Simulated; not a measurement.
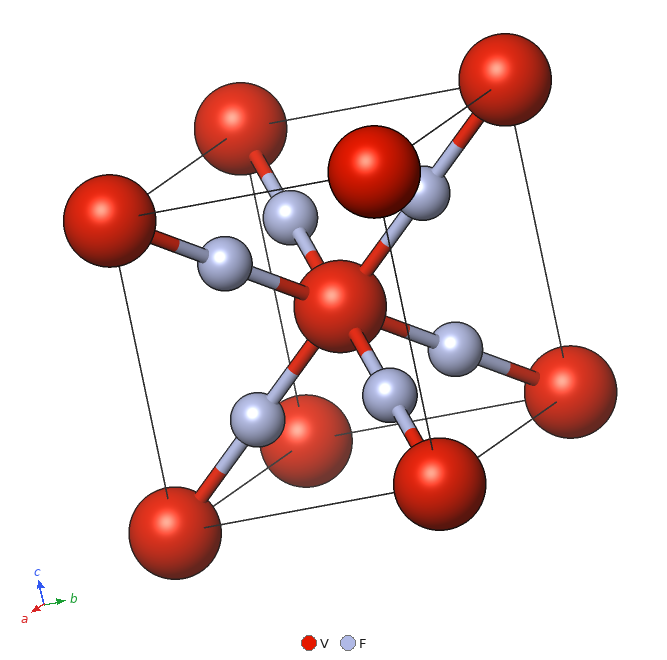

Crystal structure, ball-and-stick style, seen slightly off an axis. The lines enclose the simulation cell; boundary atoms appear with their images.

```yaml
crystal:
  lattice:
    - [0.00000, 3.96315, 3.96315]
    - [3.96315, 0.00000, 3.96315]
    - [3.96315, 3.96315, 0.00000]
  atoms:
    - { symbol: V, position: [0.00000, 0.00000, 0.00000] }
    - { symbol: V, position: [0.50000, 0.50000, 0.50000] }
    - { symbol: F, position: [0.75000, 0.25000, 0.25000] }
    - { symbol: F, position: [0.25000, 0.75000, 0.75000] }
    - { symbol: F, position: [0.25000, 0.75000, 0.25000] }
    - { symbol: F, position: [0.75000, 0.25000, 0.75000] }
    - { symbol: F, position: [0.25000, 0.25000, 0.75000] }
    - { symbol: F, position: [0.75000, 0.75000, 0.25000] }
```

Calculation details: unnamed code, DFT, PAW plane waves, r2SCAN; a 500 eV plane-wave basis, a 5×5×5 grid in reciprocal space, Fermi-Dirac smearing of 0.043 eV, collinear spins. The state is ferromagnetic.

### Predict the Bader charges.

V +2.17 e; F -0.72 e.

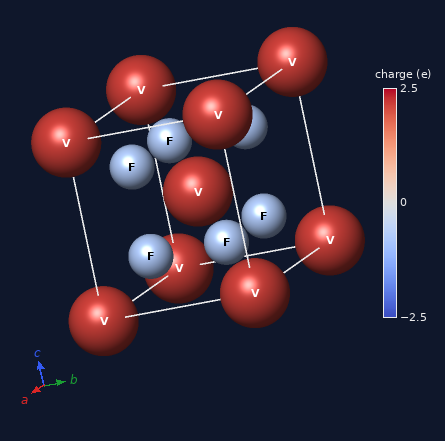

The atoms coloured by those charges.

Provenance: a generated cell, made by putting these elements into a known structure type (the compound may or may not exist in this form); not relaxed. The program was used for an electronic-structure calculation on it.

At this level of theory the cell isn't at rest (stretched, at -8 GPa), so its distances can differ from those at equilibrium, the more so the softer the solid, and its magnetic state may change on relaxation.

The run behind this (8 atoms in its input) took 4.8 min on one thread (processor not recorded). Command: `dft run input.yaml --threads 1 --pin off --max-ram 2560MiB --backend cpu --events-out ev --progress --plain --runs-dir out`. The program was a development build.
